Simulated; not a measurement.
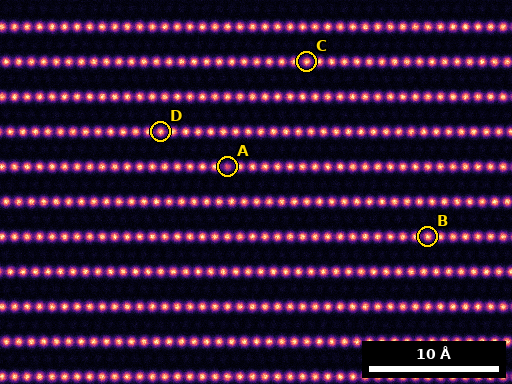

HAADF-like image of NbN (P6_3/mmc, No. 194) along [310]. The image is simulated as a sum over atoms of Z^1.7, blurred by a 0.56 Å probe (no channelling). The probe carries 15 % of its weight in a tail 2.5 times as wide. Shot noise was added.

The sample is 3 repeats (23.7 Å) thick. One point defect was put into the perfect crystal, without relaxing the atoms around it. Brightness is counted from the darkest point of the image. Host structure: the geometry relaxed with the program, DFT PBEsol, scalar-relativistic, plane waves, PAW; the starting structure was generated, so it need not be a known form of this composition.

Question: Which ringed column holds the defect, and does it scatter more or less than its equals?

Answer: A; it scatters less. The column holds 3 atoms (Nb) through the sample, and one Nb atom is missing, so its peak drops to about 65 % of that of its equals.

Timing: the PBEsol cell relaxation behind this (8 atoms in its input) took 2.2 min of wall time on one thread of Arm Neoverse V1, with a peak memory of 0.45 GiB. The host was shared, and the program was a development build.
